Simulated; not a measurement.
## Geometry relaxation of GaP (part 2 of 2)

Continued. System: GaP (P6₃/mmc, 4 atoms in the cell). Method: DFT, r2SCAN+rVV10, plane waves, PAW, no spin polarisation; cutoff 500 eV, 12×12×4 k-mesh, Fermi–Dirac smearing of 0.03 eV. The structure was built on a prototype by a generator. The geometry comes from this level: PBEsol.

Geometry of the input (Å; fractional positions):
```
3.5615  0.0000  0.0000
-1.7808  3.0844  0.0000
0.0000  0.0000  6.0518
Ga 0.0000  0.0000  0.0000
Ga 0.0000  0.0000  0.5000
P  0.3333  0.6667  0.2500
P  0.6667  0.3333  0.7500
```

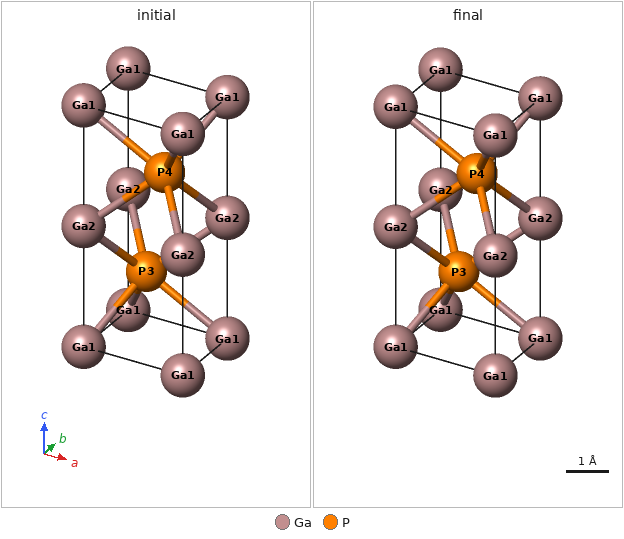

Fig. 1: Before (left) and after (right) the relaxation, at one scale (ball-and-stick view of the cell of the calculation, seen slightly off an axis). No atom moves by more than 0.005 Å relative to the cell. The drawn cell changes as follows: a = b 3.562 → 3.584 Å (+0.6 %), c 6.052 → 6.018 Å (−0.6 %); the volume changes by +0.7 %. Among the contacts that change: Ga1–P3 2.553 → 2.558 Å. The space group stays P6_3/mmc (No. 194). Over 4 geometry steps the energy falls by 1.1 meV per atom. All forces vanish by symmetry, so only the cell relaxes. Pressure: 0.65 GPa at the start and 0.00 GPa at the end. The line search rejected the trial step at point 3 (counted from 0) and went back. A last SCF at the same geometry on a re-selected plane-wave basis shifts the energy by next to nothing (0.0 meV per atom). (Atoms are counted from 1 in the order of the input.)

```
basis re-selected at this cell: Δ(F+E_penalty+E_count) = -1.524e-4 eV, ΔP = +0.001 GPa vs the last step (what re-selecting the basis moved, of the pressure what is left beyond the Pulay correction that the steps carried, after the strain that the cell walked since its last selection, with what the two solves' SCF thresholds leave and, on support functions, any second-order correction that the steps lacked; it is no measure of the basis error at this ecutwfc). This SCF's stress stands 4.19e-2 GPa from its target on what of the cell is left free (relax.cell.stress_tol is 5.00e-2 GPa) and its largest allowed force component is 8.79e-16 eV/Å (relax.f_tol is 1.00e-2 eV/Å): within both
SCF converged after 5 iterations
Free energy (F): -9095.580728 eV
Harris-Foulkes:  -9095.580728 eV  (|F-HF|=1.82e-11)
Internal energy: -9095.577505 eV  (E = F + TS)
E sigma→0 (E₀):  -9095.579117 eV
Entropy (-TS):   -0.003222 eV (-0.806 meV/atom)
Fermi energy:    9.536226 eV
--- Per-component energies (eV) ---
  E_band       = -49.038481
  E_kinetic    = 370.757769
  E_local      = -3987.960267  (includes V_loc(G=0)·N_el)
  E_nonlocal   = 922.348804
  E_hartree    = 1875.667940
  E_xc         = -237.989583
  E_vxc        = -248.110173  (∫ρ·V_xc dr)
  E_paw        = -5161.434646  (= ΣΔE_a)
  E_vpaw       = -869.362156  (= ΣTr[D̂ρ^β])
  E_aug_tail   = -0.000025  (compensation charges beyond the density's cutoff)
  E_vtau       = 11.951971  (kinetic-family band-sum trace: ∫τ·v_τ [+ j·A + Jᵃ·Aᵃ] dr)
  E_ewald      = -2875.479674
  E_core_change = -1.487824  (= ΣΔE_core)
  E_smearing   = -0.003222  (= −TS)
  E_closure    = 0.000000  (closes the sum)
  Σ components = -9095.580728   (vs F -9095.580728, Δ=0.00e0)
--- Forces (eV/Å), atoms counted from 1 ---
  atom   1  Ga     0.00000000     0.00000000     0.00000000
  atom   2  Ga    -0.00000000     0.00000000    -0.00000000
  atom   3  P      0.00000000    -0.00000000     0.00000000
  atom   4  P      0.00000000     0.00000000    -0.00000000
  max |Σ_I F_I| component: 1.48e-16 eV/Å
--- Stress (GPa, compression-positive) ---
        0.027062       0.000000      -0.000000
        0.000000       0.027062       0.000000
       -0.000000       0.000000      -0.041947
  P = ⅓ Tr σ = 0.0041 GPa (0.041 kbar)
--- Band table (eV; the first three rows and the last of 57) ---
  k-point 0: bands = ["-5.8230", "-5.7868", "-5.7868", "-5.7025", "-5.7025", "-5.6867", "-5.6867", "-5.6270", "-5.6270", "-5.6239", "-4.5263", "-1.6948", "1.1940", "9.2884", "9.2884", "9.3512", "9.8539", "9.8539", "11.2421", "13.1371", "14.9570", "14.9570"]
  k-point 1: bands = ["-5.7895", "-5.7720", "-5.7720", "-5.7117", "-5.7117", "-5.6807", "-5.6807", "-5.6502", "-5.6393", "-5.6393", "-4.2898", "-2.5000", "2.4406", "7.4725", "9.4039", "9.4039", "9.8125", "9.8125", "12.3216", "13.1581", "14.6535", "14.6535"]
  k-point 2: bands = ["-5.7389", "-5.7389", "-5.7389", "-5.7389", "-5.7166", "-5.7166", "-5.6632", "-5.6632", "-5.6632", "-5.6632", "-3.5846", "-3.5846", "4.8110", "4.8110", "9.6464", "9.6464", "9.6464", "9.6464", "13.0251", "13.0251", "14.4516", "14.4516"]
  k-point 56: bands = ["-5.8525", "-5.8525", "-5.7595", "-5.7595", "-5.6742", "-5.6742", "-5.6621", "-5.6621", "-5.6480", "-5.6480", "-0.4069", "-0.4069", "2.2834", "2.2834", "4.2839", "4.2839", "9.2317", "9.2317", "10.8680", "10.8680", "12.5494", "12.5494"]
--- Relaxed structure (5 steps of the walk, 4 accepted, 1 SCFs on fresh bases) ---
  F+E_penalty+E_count = -9095.58072765 eV   max|allowed force component| = 8.789e-16 eV/Å   (the final SCF, on the basis selected at the relaxed cell)
  cell:  # Å, volume = 66.9544 Å³
    - [3.5842764570109886, 0.0, 2.822046411378656e-34]
    - [-1.7921382285054943, 3.1040744659579986, -1.6554195939805907e-34]
    - [8.631400637060964e-34, -4.79522257614498e-35, 6.017906498610875]
  atoms:
    - { symbol: Ga, position: [3.423390327066357e-34, 6.097768911947818e-35, -1.1271056212404905e-35] }
    - { symbol: Ga, position: [3.2840464289863917e-34, 5.057083017642054e-35, 0.5000000000000001] }
    - { symbol: P, position: [0.3333333333333333, 0.6666666666666666, 0.25000000000000006] }
    - { symbol: P, position: [0.6666666666666666, 0.3333333333333333, 0.7500000000000001] }
```

### File rho_z.tsv
```
# z_ang	rho[e/angstrom^3]
# format = dft-planar-average/11
# lattice	3.584276457	0.000000000	0.000000000
# lattice	-1.792138229	3.104074466	-0.000000000
# lattice	0.000000000	-0.000000000	6.017906499
# sites	4
# site	31	0.000000000	0.000000000	-0.000000000
# site	31	0.000000000	0.000000000	3.008953249
# site	15	-0.000000000	2.069382977	1.504476625
# site	15	1.792138229	1.034691489	4.513429874
0.000000	1.624507e0
0.120358	1.429263e0
0.240716	1.005359e0
0.361074	6.299270e-1
0.481433	4.188244e-1
0.601791	3.334841e-1
0.722149	3.081842e-1
0.842507	3.046268e-1
0.962865	3.055621e-1
1.083223	3.033434e-1
1.203581	2.967604e-1
1.323939	2.891075e-1
1.444298	2.842983e-1
1.564656	2.842983e-1
1.685014	2.891075e-1
1.805372	2.967604e-1
1.925730	3.033434e-1
2.046088	3.055621e-1
2.166446	3.046268e-1
2.286804	3.081842e-1
2.407163	3.334841e-1
2.527521	4.188244e-1
2.647879	6.299270e-1
2.768237	1.005359e0
2.888595	1.429263e0
3.008953	1.624507e0
3.129311	1.429263e0
3.249670	1.005359e0
3.370028	6.299270e-1
3.490386	4.188244e-1
3.610744	3.334841e-1
3.731102	3.081842e-1
3.851460	3.046268e-1
3.971818	3.055621e-1
4.092176	3.033434e-1
4.212535	2.967604e-1
4.332893	2.891075e-1
4.453251	2.842983e-1
4.573609	2.842983e-1
4.693967	2.891075e-1
4.814325	2.967604e-1
4.934683	3.033434e-1
5.055041	3.055621e-1
5.175400	3.046268e-1
5.295758	3.081842e-1
5.416116	3.334841e-1
5.536474	4.188244e-1
5.656832	6.299270e-1
5.777190	1.005359e0
5.897548	1.429263e0
```

### File v_z.tsv
```
# z_ang	v_es[eV]	v_tot[eV]
# format = dft-planar-average/11
# xc	r2scan
# density_cutoff_ev	2500
# datasets	Ga=:simpson_from_first_knot:soft:shift=0	P=:simpson_from_first_knot:soft:shift=0
# lattice	3.584276457	0.000000000	0.000000000
# lattice	-1.792138229	3.104074466	-0.000000000
# lattice	0.000000000	-0.000000000	6.017906499
# sites	4
# site	31	0.000000000	0.000000000	-0.000000000
# site	31	0.000000000	0.000000000	3.008953249
# site	15	-0.000000000	2.069382977	1.504476625
# site	15	1.792138229	1.034691489	4.513429874
0.000000	4.798503e0	-5.904278e0
0.120358	4.855306e0	-5.935578e0
0.240716	5.020900e0	-5.905877e0
0.361074	5.275852e0	-5.776098e0
0.481433	5.585051e0	-5.477778e0
0.601791	5.885162e0	-5.224687e0
0.722149	5.978110e0	-5.225451e0
0.842507	5.604612e0	-5.676269e0
0.962865	4.656027e0	-6.585991e0
1.083223	3.318890e0	-7.907875e0
1.203581	2.005868e0	-9.146556e0
1.323939	1.025757e0	-1.016177e1
1.444298	5.136252e-1	-1.080401e1
1.564656	5.136252e-1	-1.080401e1
1.685014	1.025757e0	-1.016177e1
1.805372	2.005868e0	-9.146556e0
1.925730	3.318890e0	-7.907875e0
2.046088	4.656027e0	-6.585991e0
2.166446	5.604612e0	-5.676269e0
2.286804	5.978110e0	-5.225451e0
2.407163	5.885162e0	-5.224687e0
2.527521	5.585051e0	-5.477778e0
2.647879	5.275852e0	-5.776098e0
2.768237	5.020900e0	-5.905877e0
2.888595	4.855306e0	-5.935578e0
3.008953	4.798503e0	-5.904278e0
3.129311	4.855306e0	-5.935578e0
3.249670	5.020900e0	-5.905877e0
3.370028	5.275852e0	-5.776098e0
3.490386	5.585051e0	-5.477778e0
3.610744	5.885162e0	-5.224687e0
3.731102	5.978110e0	-5.225451e0
3.851460	5.604612e0	-5.676269e0
3.971818	4.656027e0	-6.585991e0
4.092176	3.318890e0	-7.907875e0
4.212535	2.005868e0	-9.146556e0
4.332893	1.025757e0	-1.016177e1
4.453251	5.136252e-1	-1.080401e1
4.573609	5.136252e-1	-1.080401e1
4.693967	1.025757e0	-1.016177e1
4.814325	2.005868e0	-9.146556e0
4.934683	3.318890e0	-7.907875e0
5.055041	4.656027e0	-6.585991e0
5.175400	5.604612e0	-5.676269e0
5.295758	5.978110e0	-5.225451e0
5.416116	5.885162e0	-5.224687e0
5.536474	5.585051e0	-5.477778e0
5.656832	5.275852e0	-5.776098e0
5.777190	5.020900e0	-5.905877e0
5.897548	4.855306e0	-5.935578e0
```

### Trajectory as extended XYZ (Å, eV, eV/Å), 6 frames, from step=1 to step=6
```
4
Lattice="3.5615 0.0000 0.0000 -1.7808 3.0844 0.0000 0.0000 0.0000 6.0518" Properties=species:S:1:pos:R:3:forces:R:3 step=1 energy=-9095.57626 pressure_GPa=0.65
Ga    0.0000    0.0000    0.0000    0.0000   0.0000   0.0000
Ga    0.0000    0.0000    3.0259    0.0000   0.0000   0.0000
P     0.0000    2.0563    1.5129    0.0000   0.0000   0.0000
P     1.7808    1.0281    4.5388    0.0000   0.0000   0.0000
4
Lattice="3.6032 0.0000 0.0000 -1.8016 3.1205 0.0000 0.0000 0.0000 5.9579" Properties=species:S:1:pos:R:3:forces:R:3 step=2 energy=-9095.57693 pressure_GPa=0.08
Ga    0.0000    0.0000    0.0000    0.0000   0.0000   0.0000
Ga    0.0000    0.0000    2.9790    0.0000   0.0000   0.0000
P     0.0000    2.0803    1.4895    0.0000   0.0000   0.0000
P     1.8016    1.0402    4.4684    0.0000   0.0000   0.0000
4
Lattice="3.5906 0.0000 0.0000 -1.7953 3.1095 0.0000 0.0000 0.0000 5.9984" Properties=species:S:1:pos:R:3:forces:R:3 step=3 energy=-9095.58012 pressure_GPa=0.02
Ga    0.0000    0.0000    0.0000    0.0000   0.0000   0.0000
Ga    0.0000    0.0000    2.9992    0.0000   0.0000   0.0000
P     0.0000    2.0730    1.4996    0.0000   0.0000   0.0000
P     1.7953    1.0365    4.4988    0.0000   0.0000   0.0000
4
Lattice="3.5756 0.0000 0.0000 -1.7878 3.0965 0.0000 0.0000 0.0000 6.0429" Properties=species:S:1:pos:R:3:forces:R:3 step=4 energy=-9095.57945 pressure_GPa=0.03 accepted=F
Ga    0.0000    0.0000    0.0000    0.0000   0.0000   0.0000
Ga    0.0000    0.0000    3.0214    0.0000   0.0000   0.0000
P     0.0000    2.0643    1.5107    0.0000   0.0000   0.0000
P     1.7878    1.0322    4.5322    0.0000   0.0000   0.0000
4
Lattice="3.5843 0.0000 0.0000 -1.7921 3.1041 0.0000 0.0000 0.0000 6.0179" Properties=species:S:1:pos:R:3:forces:R:3 step=5 energy=-9095.58057 pressure_GPa=0.00
Ga    0.0000    0.0000    0.0000    0.0000   0.0000   0.0000
Ga    0.0000    0.0000    3.0090    0.0000   0.0000   0.0000
P     0.0000    2.0694    1.5045    0.0000   0.0000   0.0000
P     1.7921    1.0347    4.5134    0.0000   0.0000   0.0000
4
Lattice="3.5843 0.0000 0.0000 -1.7921 3.1041 0.0000 0.0000 0.0000 6.0179" Properties=species:S:1:pos:R:3:forces:R:3 step=6 energy=-9095.58073 pressure_GPa=0.00
Ga    0.0000    0.0000    0.0000    0.0000   0.0000   0.0000
Ga    0.0000    0.0000    3.0090    0.0000   0.0000   0.0000
P     0.0000    2.0694    1.5045    0.0000   0.0000   0.0000
P     1.7921    1.0347    4.5134    0.0000   0.0000   0.0000
```

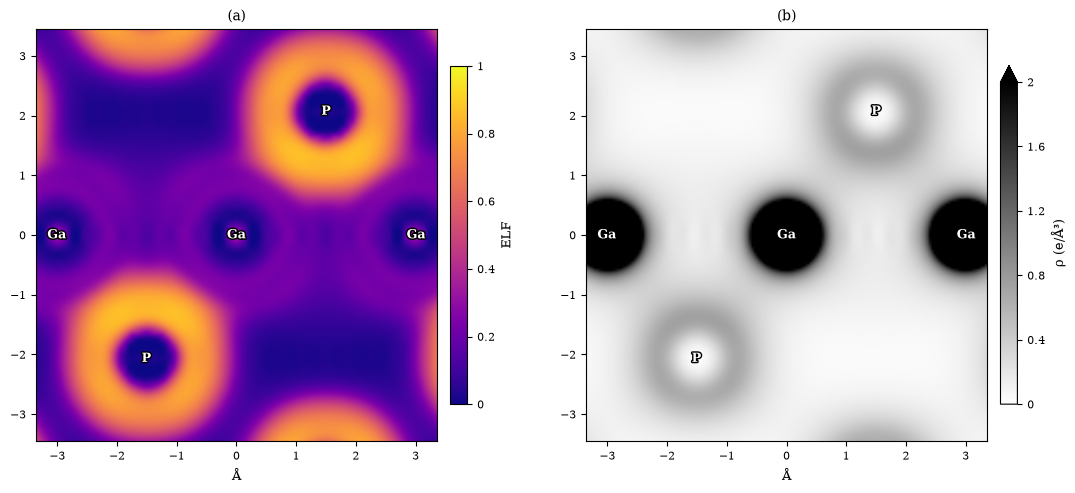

Fig. 2: (a) electron localisation function; (b) valence pseudo-density on the (110) plane of the conventional cell. Atoms in the plane: Ga and P. Ga–P (2.56 Å): the density is about 0.38 e/Å³ at the midpoint; the ELF is about 0.65 at the midpoint. Away from the nuclei the density in this plane falls to 0.04 e/Å³ at its lowest. In a PAW calculation such maps are meaningful between the atoms, not at the nuclei.

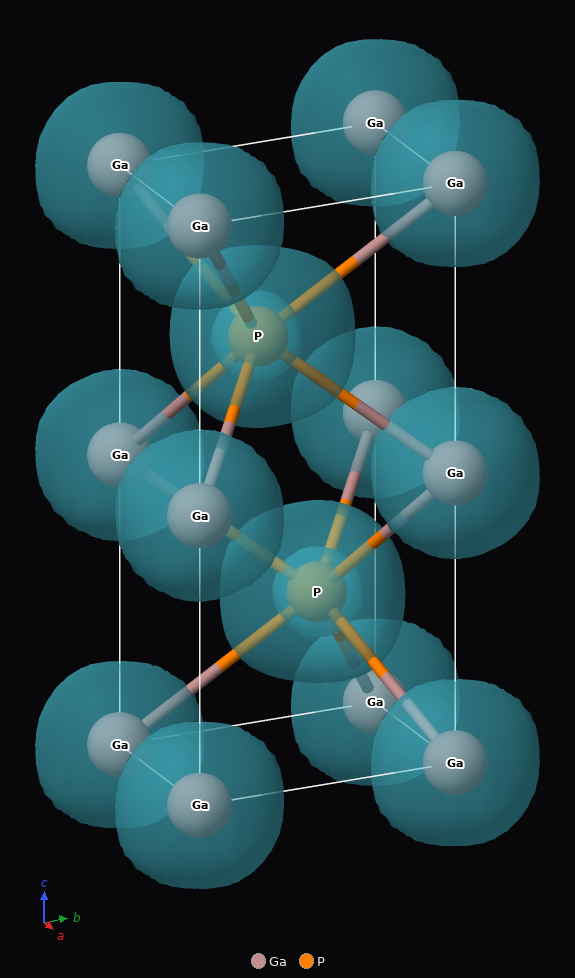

Fig. 3: Isosurface of the valence pseudo-density at 0.5 e/Å³ (cyan), seen slightly off an axis. Sticks mark near contacts. The outline is the cell set on symmetry axes. At this value the density breaks into separate islands; it holds about 65 % of the electrons treated as valence (semicore included). It is pinched off along the Ga–P (2.56 Å) contacts. On the grid the lowest density along these lines, outside the cores, is 0.36 e/Å³ (Ga–P, 2.56 Å).

Time and hardware: the r2SCAN+rVV10 relaxation behind this (4 atoms in its input) took 29 s (wall time) on 2 threads of AMD EPYC 7R13 (Zen 3), with a peak memory of 0.85 GiB. The command was `dft run input.yaml --threads 2 --pin off --max-ram 20275MiB --backend cpu --events-out ev --progress --plain --runs-dir out`. The host was shared, so the time is rough. The program was a development build.
